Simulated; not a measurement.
Geometry relaxation, with input and output: Mg$_{32}$O$_{32}$ (part 2 of 2)

Continued. System: Mg$_{32}$O$_{32}$ (64 atoms in the cell). Method: DFT, PBEsol, PAW, plane waves; cutoff 420 eV, 1×1×1 k-mesh, Fermi–Dirac smearing of 0.01 eV. The structure was built on a prototype by a generator.

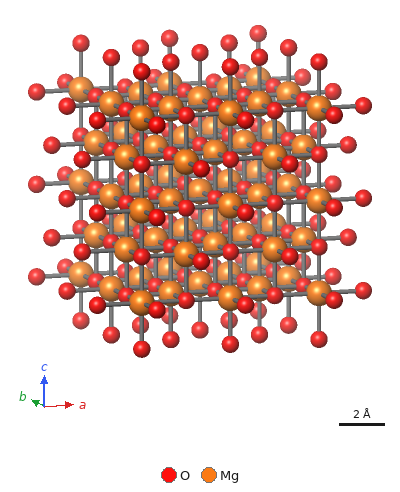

**Figure 1.** The starting structure (ball-and-stick view of the cell of the calculation, seen slightly off an axis; bonded neighbours outside the cell are drawn too).

### What the program printed, continued
```
--- Forces (eV/Å), atoms counted from 1 ---
  atom   1  O      0.00000000    -0.00000000    -0.00000000
  atom   2  O      0.00000000    -0.00000000    -0.00000000
  atom   3  O      0.00000000    -0.00000000     0.00000000
  atom   4  O      0.00000000    -0.00000000     0.00000000
  atom   5  O      0.00000000    -0.00000000     0.00000000
  atom   6  O      0.00000000    -0.00000000     0.00000000
  atom   7  O      0.00000000    -0.00000000     0.00000000
  atom   8  O      0.00000000    -0.00000000    -0.00000000
  atom   9  O      0.00000000    -0.00000000     0.00000000
  atom  10  O      0.00000000    -0.00000000     0.00000000
  atom  11  O      0.00000000    -0.00000000     0.00000000
  atom  12  O      0.00000000    -0.00000000     0.00000000
  atom  13  O      0.00000000    -0.00000000     0.00000000
  atom  14  O      0.00000000    -0.00000000     0.00000000
  atom  15  O      0.00000000    -0.00000000     0.00000000
  atom  16  O      0.00000000    -0.00000000     0.00000000
  atom  17  O      0.00000000    -0.00000000     0.00000000
  atom  18  O      0.00000000    -0.00000000     0.00000000
  atom  19  O      0.00000000    -0.00000000     0.00000000
  atom  20  O      0.00000000    -0.00000000     0.00000000
  atom  21  O      0.00000000    -0.00000000     0.00000000
  atom  22  O      0.00000000    -0.00000000    -0.00000000
  atom  23  O      0.00000000    -0.00000000     0.00000000
  atom  24  O      0.00000000    -0.00000000     0.00000000
  atom  25  O      0.00000000    -0.00000000     0.00000000
  atom  26  O      0.00000000    -0.00000000    -0.00000000
  atom  27  O      0.00000000    -0.00000000    -0.00000000
  atom  28  O      0.00000000    -0.00000000    -0.00000000
  atom  29  O      0.00000000    -0.00000000     0.00000000
  atom  30  O      0.00000000    -0.00000000    -0.00000000
  atom  31  O      0.00000000    -0.00000000     0.00000000
  atom  32  O      0.00000000    -0.00000000     0.00000000
  atom  33  Mg     0.00000000     0.00000000    -0.00000000
  atom  34  Mg     0.00000000     0.00000000     0.00000000
  atom  35  Mg     0.00000000     0.00000000     0.00000000
  atom  36  Mg     0.00000000    -0.00000000     0.00000000
  atom  37  Mg     0.00000000     0.00000000     0.00000000
  atom  38  Mg     0.00000000     0.00000000     0.00000000
  atom  39  Mg     0.00000000    -0.00000000     0.00000000
  atom  40  Mg     0.00000000    -0.00000000     0.00000000
  atom  41  Mg     0.00000000    -0.00000000    -0.00000000
  atom  42  Mg     0.00000000     0.00000000    -0.00000000
  atom  43  Mg     0.00000000    -0.00000000    -0.00000000
  atom  44  Mg     0.00000000     0.00000000     0.00000000
  atom  45  Mg     0.00000000    -0.00000000    -0.00000000
  atom  46  Mg     0.00000000     0.00000000     0.00000000
  atom  47  Mg     0.00000000    -0.00000000    -0.00000000
  atom  48  Mg     0.00000000     0.00000000     0.00000000
  atom  49  Mg     0.00000000    -0.00000000     0.00000000
  atom  50  Mg     0.00000000     0.00000000    -0.00000000
  atom  51  Mg     0.00000000    -0.00000000     0.00000000
  atom  52  Mg     0.00000000    -0.00000000    -0.00000000
  atom  53  Mg     0.00000000     0.00000000    -0.00000000
  atom  54  Mg     0.00000000     0.00000000    -0.00000000
  atom  55  Mg     0.00000000     0.00000000     0.00000000
  atom  56  Mg     0.00000000     0.00000000    -0.00000000
  atom  57  Mg     0.00000000    -0.00000000     0.00000000
  atom  58  Mg     0.00000000    -0.00000000    -0.00000000
  atom  59  Mg     0.00000000     0.00000000     0.00000000
  atom  60  Mg     0.00000000     0.00000000     0.00000000
  atom  61  Mg     0.00000000    -0.00000000     0.00000000
  atom  62  Mg     0.00000000     0.00000000     0.00000000
  atom  63  Mg     0.00000000     0.00000000     0.00000000
  atom  64  Mg     0.00000000     0.00000000     0.00000000
  max |Σ_I F_I| component: 7.65e-27 eV/Å
--- Stress (GPa, compression-positive) ---
       -0.012958      -0.000000       0.000000
       -0.000000      -0.012958      -0.000000
       -0.000000      -0.000000      -0.012958
  P = ⅓ Tr σ = -0.0130 GPa (-0.130 kbar)
--- Band table (eV) ---
  k-point 0: bands = ["-63.8687", "-63.8687", "-63.8687", "-63.8687", "-63.8687", "-63.8687", "-63.8687", "-63.8687", "-63.8628", "-63.8628", ... 110 levels left out ..., "-30.7924", "-30.7924", "-30.7924", "-30.7924", "-30.7924", "-30.7924", "-30.7924", "-30.7924", "-8.5666", "-8.5666", "-8.5666", "-8.5666", "-8.5666", "-8.5666", "-8.5666", "-8.5666", "-7.7352", "-7.7352", "-7.7352", "-7.7352", "-7.7352", "-7.7352", "-7.7352", "-7.7352", "-7.7352", "-7.7352", "-7.7352", "-7.7352", "-7.7352",
      "-7.7352", "-7.7352", "-7.7352", "-7.7352", "-7.7352", "-7.7352", "-7.7352", "-7.7352", "-7.7352", "-7.7352", "-7.7352", "4.1523", "4.1523", "4.1523", "4.1523", "4.1523", "4.1523", "4.1523", "4.1523", "4.1523", "4.1523", "4.1523", "4.1523", "4.1523", "4.1523", "4.1523", "4.1523", "4.1523", "4.1523", "4.1523", "4.1523", "4.1523", "4.1523", "4.1523", "4.1523", "5.3138", "5.3138", "5.3138", "5.3138", "5.3138",
      "5.3138", "5.3138", "5.3138", "6.0700", "6.0700", "6.0700", "6.0700", "6.0700", "6.0700", "6.0700", "6.0700", "6.0700", "6.0700", "6.0700", "6.0700", "6.0700", "6.0700", "6.0700", "6.0700", "6.0700", "6.0700", "6.0700", "6.0700", "6.0700", "6.0700", "6.0700", "6.0700", "6.9801", "6.9801", "6.9801", "6.9801", "6.9801", "6.9801", "6.9801", "6.9801", "6.9801", "6.9801", "6.9801", "6.9801", "6.9801",
      "6.9801", "6.9801", "6.9801", "6.9801", "6.9801", "6.9801", "6.9801", "6.9801", "6.9801", "6.9801", "6.9801", "7.6621", "7.6621", "7.6621", "7.6621", "7.6621", "7.6621", "7.6621", "7.6621", "7.6621", "7.6621", "7.6621", "7.6621", "7.6621", "7.6621", "7.6621", "7.6621", "14.9731", "14.9731", "14.9731", "14.9731", "14.9731", "14.9731", "14.9731", "14.9731", "17.5468", "17.5468", "17.5468", "17.5468", "17.5468",
      "17.5468", "17.5468", "17.5468", "17.5468", "17.5468", "17.5468", "17.5468", "17.5468", "17.5468", "17.5468", "17.5468", "17.5468", "17.5468", "17.5468", "17.5468", "17.5468", "17.5468", "17.5468", "17.5468", "19.4395", "19.4395", "19.4395", "19.4395", "19.4395", "19.4395", "19.4395", "19.4395", "19.4395", "19.4395", "19.4395", "19.4395", "19.4395", "19.4395", "19.4395", "19.4395", "19.4395", "19.4395", "19.4395", "19.4395", "19.4395",
      "19.4395", "19.4395", "19.4395", "20.4096", "20.4096", "20.4096", "20.4096", "20.4096", "20.4096", "20.4096", "20.4096"]
--- Relaxed structure (1 steps of the walk, 1 accepted, 1 SCFs on fresh bases) ---
  F+E_penalty+E_count = -79227.64278983 eV   max|allowed force component| = 1.137e-28 eV/Å   (the final SCF, on the basis selected at the relaxed cell)
  cell:  # Å, volume = 598.8230 Å³
    - [8.428808, 0.0, 0.0]
    - [0.0, 8.428808, 0.0]
    - [0.0, 0.0, 8.428808]
  atoms:
    - { symbol: O, position: [0.25, 0.0, 0.0] }
    - { symbol: O, position: [0.25, 0.0, 0.5] }
    - { symbol: O, position: [0.25, 0.5, 0.0] }
    - { symbol: O, position: [0.25, 0.5, 0.5] }
    - { symbol: O, position: [0.75, 0.0, 0.0] }
    - { symbol: O, position: [0.75, 0.0, 0.5] }
    - { symbol: O, position: [0.75, 0.5, 0.0] }
    - { symbol: O, position: [0.75, 0.5, 0.5] }
    - { symbol: O, position: [0.0, 0.25, 0.0] }
    - { symbol: O, position: [0.0, 0.25, 0.5] }
    - { symbol: O, position: [0.0, 0.75, 0.0] }
    - { symbol: O, position: [0.0, 0.75, 0.5] }
    - { symbol: O, position: [0.5, 0.25, 0.0] }
    - { symbol: O, position: [0.5, 0.25, 0.5] }
    - { symbol: O, position: [0.5, 0.75, 0.0] }
    - { symbol: O, position: [0.5, 0.75, 0.5] }
    - { symbol: O, position: [0.0, 0.0, 0.25] }
    - { symbol: O, position: [0.0, 0.0, 0.75] }
    - { symbol: O, position: [0.0, 0.5, 0.25] }
    - { symbol: O, position: [0.0, 0.5, 0.75] }
    - { symbol: O, position: [0.5, 0.0, 0.25] }
    - { symbol: O, position: [0.5, 0.0, 0.75] }
    - { symbol: O, position: [0.5, 0.5, 0.25] }
    - { symbol: O, position: [0.5, 0.5, 0.75] }
    - { symbol: O, position: [0.25, 0.25, 0.25] }
    - { symbol: O, position: [0.25, 0.25, 0.75] }
    - { symbol: O, position: [0.25, 0.75, 0.25] }
    - { symbol: O, position: [0.25, 0.75, 0.75] }
    - { symbol: O, position: [0.75, 0.25, 0.25] }
    - { symbol: O, position: [0.75, 0.25, 0.75] }
    - { symbol: O, position: [0.75, 0.75, 0.25] }
    - { symbol: O, position: [0.75, 0.75, 0.75] }
    - { symbol: Mg, position: [0.0, 0.0, 0.0] }
    - { symbol: Mg, position: [0.0, 0.0, 0.5] }
    - { symbol: Mg, position: [0.0, 0.5, 0.0] }
    - { symbol: Mg, position: [0.0, 0.5, 0.5] }
    - { symbol: Mg, position: [0.5, 0.0, 0.0] }
    - { symbol: Mg, position: [0.5, 0.0, 0.5] }
    - { symbol: Mg, position: [0.5, 0.5, 0.0] }
    - { symbol: Mg, position: [0.5, 0.5, 0.5] }
    - { symbol: Mg, position: [0.25, 0.25, 0.0] }
    - { symbol: Mg, position: [0.25, 0.25, 0.5] }
    - { symbol: Mg, position: [0.25, 0.75, 0.0] }
    - { symbol: Mg, position: [0.25, 0.75, 0.5] }
    - { symbol: Mg, position: [0.75, 0.25, 0.0] }
    - { symbol: Mg, position: [0.75, 0.25, 0.5] }
    - { symbol: Mg, position: [0.75, 0.75, 0.0] }
    - { symbol: Mg, position: [0.75, 0.75, 0.5] }
    - { symbol: Mg, position: [0.25, 0.0, 0.25] }
    - { symbol: Mg, position: [0.25, 0.0, 0.75] }
    - { symbol: Mg, position: [0.25, 0.5, 0.25] }
    - { symbol: Mg, position: [0.25, 0.5, 0.75] }
    - { symbol: Mg, position: [0.75, 0.0, 0.25] }
    - { symbol: Mg, position: [0.75, 0.0, 0.75] }
    - { symbol: Mg, position: [0.75, 0.5, 0.25] }
    - { symbol: Mg, position: [0.75, 0.5, 0.75] }
    - { symbol: Mg, position: [0.0, 0.25, 0.25] }
    - { symbol: Mg, position: [0.0, 0.25, 0.75] }
    - { symbol: Mg, position: [0.0, 0.75, 0.25] }
    - { symbol: Mg, position: [0.0, 0.75, 0.75] }
    - { symbol: Mg, position: [0.5, 0.25, 0.25] }
    - { symbol: Mg, position: [0.5, 0.25, 0.75] }
    - { symbol: Mg, position: [0.5, 0.75, 0.25] }
    - { symbol: Mg, position: [0.5, 0.75, 0.75] }
--- Löwdin populations: 64 sites ---
  site symbol       q [e]
     0      O      7.3771
     1      O      7.3771
     2      O      7.3771
     3      O      7.3771
     4      O      7.3771
     5      O      7.3771
     6      O      7.3771
     7      O      7.3771
     8      O      7.3771
     9      O      7.3771
    10      O      7.3771
    11      O      7.3771
    12      O      7.3771
    13      O      7.3771
    14      O      7.3771
    15      O      7.3771
    16      O      7.3771
    17      O      7.3771
    18      O      7.3771
    19      O      7.3771
    20      O      7.3771
    21      O      7.3771
    22      O      7.3771
    23      O      7.3771
    24      O      7.3771
    25      O      7.3771
    26      O      7.3771
    27      O      7.3771
    28      O      7.3771
    29      O      7.3771
    30      O      7.3771
    31      O      7.3771
    32     Mg      8.4713
    33     Mg      8.4713
    34     Mg      8.4713
    35     Mg      8.4713
    36     Mg      8.4713
    37     Mg      8.4713
    38     Mg      8.4713
    39     Mg      8.4713
    40     Mg      8.4713
    41     Mg      8.4713
    42     Mg      8.4713
    43     Mg      8.4713
    44     Mg      8.4713
    45     Mg      8.4713
    46     Mg      8.4713
    47     Mg      8.4713
    48     Mg      8.4713
    49     Mg      8.4713
    50     Mg      8.4713
    51     Mg      8.4713
    52     Mg      8.4713
    53     Mg      8.4713
    54     Mg      8.4713
    55     Mg      8.4713
    56     Mg      8.4713
    57     Mg      8.4713
    58     Mg      8.4713
    59     Mg      8.4713
    60     Mg      8.4713
    61     Mg      8.4713
    62     Mg      8.4713
    63     Mg      8.4713
  spilling = 0.009477 (of n_electrons = 512.000000)
```

### Key numbers

- outcome: converged
- space group (tolerance 0.01 Å): Fm-3m (225)
- electrons treated: 512
- free energy: −79227.6428 eV
- Fermi energy: 11.321 eV
- pressure: −0.01 GPa
- largest force (length of the vector) at the end: under 0.001 eV/Å
- final cell: a = 8.429 Å, b = 8.429 Å, c = 8.429 Å, α = 90.00°, β = 90.00°, γ = 90.00°
- wall time: 5.7 s (CPU time 33 s)
- peak memory: 1.3 GiB

### Notes

The k-point mesh may be coarse for a cell of this size, so the results may not be converged.
